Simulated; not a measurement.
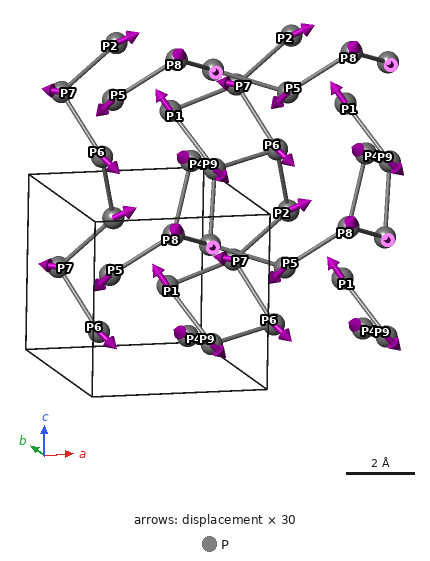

This is a relaxation of crystalline P (a generated structure, set up in R32). The starting structure is drawn; purple arrows show the displacements (the part carried along by the change of the cell is left out), 30 times their true length.

The picture is a ball-and-stick view of the cell of the calculation, repeated 2 × 1 × 2 with one cell outlined, seen slightly off an axis.

Method: DFT PBE, scalar-relativistic, plane waves, PAW. (plane-wave cutoff 420 eV; k-point mesh 6 × 6 × 6; occupations gaussian; smearing width 0.1 eV; no spin polarisation; cell and atoms relaxed; force threshold 0.01 eV/Å; at most 80 steps)

What did the optimiser do to the structure, and how much energy did it gain?

Answer. The largest moves relative to the cell, 0.027 Å, are those of P atoms. Cell: a = b = c 5.491 → 5.479 Å (−0.2 %), α 92.6° → 92.4°, β 92.6° → 92.4°, γ 92.6° → 92.4°. Volume −0.6 %. Some distances before and after: P–P 2.322 → 2.358 Å, P–P 2.346 → 2.318 Å, P–P 2.259 → 2.250 Å. The space group stays R32 (No. 155). The energy falls by 1.3 meV per atom in 4 accepted moves (6 points after the start). Largest force component: 0.13 eV/Å at the start, 0.0026 eV/Å at the end. Pressure: 0.11 GPa at the start and 0.00 GPa at the end. The line search rejected the trial step at point 3 of the run, counted from 0. At 1 point the geometry stayed and the basis and grid were re-selected for the new cell (energy shift of less than 0.05 meV per atom at most each time).

The PBE cell relaxation behind this (9 atoms in its input) needed 2.1 min of wall time on one thread of Arm Neoverse V2, with a peak memory of 0.42 GiB. The command was `dft run input.yaml --threads 1 --pin off --max-ram 2560MiB --backend cpu --events-out ev --progress --plain --runs-dir out`. The host was shared, and the program was a development build.
